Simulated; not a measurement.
**Ta$_{2}$Si: density, localisation and related maps**

Input

```
crystal:
  lattice:
    - [4.7659682356, 0.0, 0.0]
    - [0.0, 2.462907598, 2.4827953251]
    - [0.0, -2.462907598, 2.4827953251]
  atoms:
    - { symbol: Ta, position: [0.5, 0.3820368784, 0.3820368784] }
    - { symbol: Ta, position: [0.0, 0.6957307372, 0.6957307372] }
    - { symbol: Si, position: [0.5, 0.8789923144, 0.8789923144] }
basis:
  ecutwfc: 420
kpoints:
  mp_grid: { grid: [10, 14, 14] }
hamiltonian:
  xc: pbe
scf:
  occupations: { method: gaussian, width: 0.1 }
output:
  forces: true
  stress: true
  eigenvalues: true
  write_density: true
  write_potential: true
  elf: true
  volumetric_format: npy
relax:
  adjacent_minimum: "off"
  f_tol: 0.01
  max_steps: 80
  cell: { stress_tol: 0.05 }
```

Command:

```sh
dft run input.yaml --threads 1 --pin off --max-ram 2560MiB --backend cpu --events-out ev --progress --plain --runs-dir out
```

Below, planes, directions and counts refer to the conventional cell (a = 4.77 Å, b = 4.93 Å, c = 4.97 Å, α = 90.00°, β = 90.00°, γ = 90.00°).

Space group Amm2; a structure generated by program, which may or may not match a known phase.

Method: DFT PBE, scalar-relativistic, plane waves, PAW.

In a PAW calculation such maps are meaningful between the atoms, not at the nuclei.

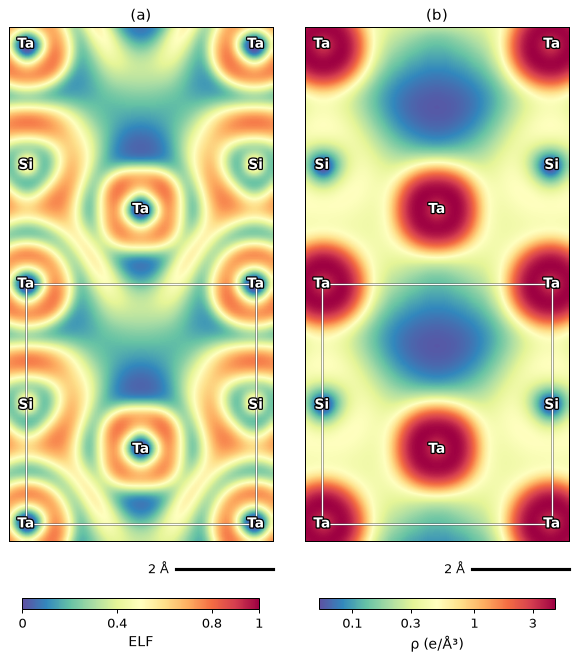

Figure 1. (a) electron localisation function; (b) valence charge density (pseudo) on the (010) plane of the conventional cell.

Read the bonding off the picture.

- The plane passes through Ta and Si nuclei.
- Ta–Si (2.47 Å): ρ at the midpoint is about 0.46 e/Å³; the ELF peaks at about 0.60 in the valence shell of Si, 0.9 Å from its nucleus, and is about 0.30 at the midpoint.
- Ta–Ta (2.84 Å): ρ at the midpoint is about 0.4 e/Å³; the ELF reaches about 0.55 near the midpoint.
- Ta–Si (2.51 Å): ρ is about 0.45 e/Å³ halfway; the ELF peaks at about 0.75 in the valence shell of Si, 0.9 Å from its nucleus, and is about 0.45 at the midpoint.
- Ta–Si (2.55 Å): ρ is about 0.43 e/Å³ halfway; the ELF peaks at about 0.70 in the valence shell of Si, 0.9 Å from its nucleus, and is about 0.40 at the midpoint.
- Between the atoms the lowest density in this plane is 0.06 e/Å³.
- The features right at Ta lie inside the PAW spheres, where the map follows smoothed inner orbitals and isn't to be read closely.

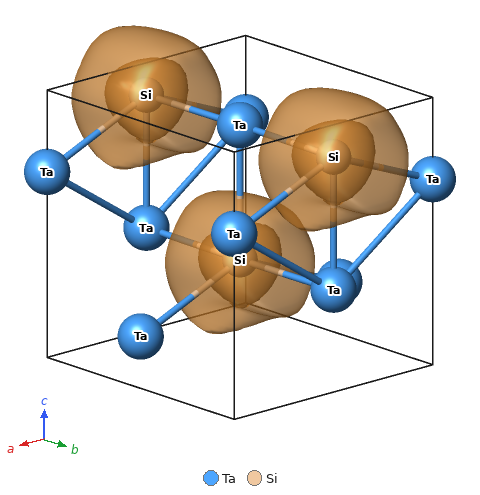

Figure 2. Isosurface of the electron localisation function at 0.6 (orange), seen at an oblique angle. Core shells and regions of very low density are left out. Sticks mark near contacts.

Identify the bonds, lone pairs and shells in this picture.

At this value the surface marks out two regions wrapped around Si (the valence shell of each), counted in one cell of 6 atoms. Any copies at cell faces, edges or corners count once. Along the contacts the grid gives the following. Ta–Si (2.46 Å): the ELF peaks at about 0.70 in the valence shell of Si, 0.9 Å from its nucleus, and is about 0.40 at the midpoint.

Does the calculation give a band gap?

It has no gap at the Fermi level in this calculation.

The PBE cell relaxation behind this (3 atoms in its input) took 6.1 min on one thread of Intel Xeon at 2.5 GHz (Skylake/Cascade Lake), with a peak memory of 0.69 GiB. The host was shared, so the time is rough. The program was a development build.
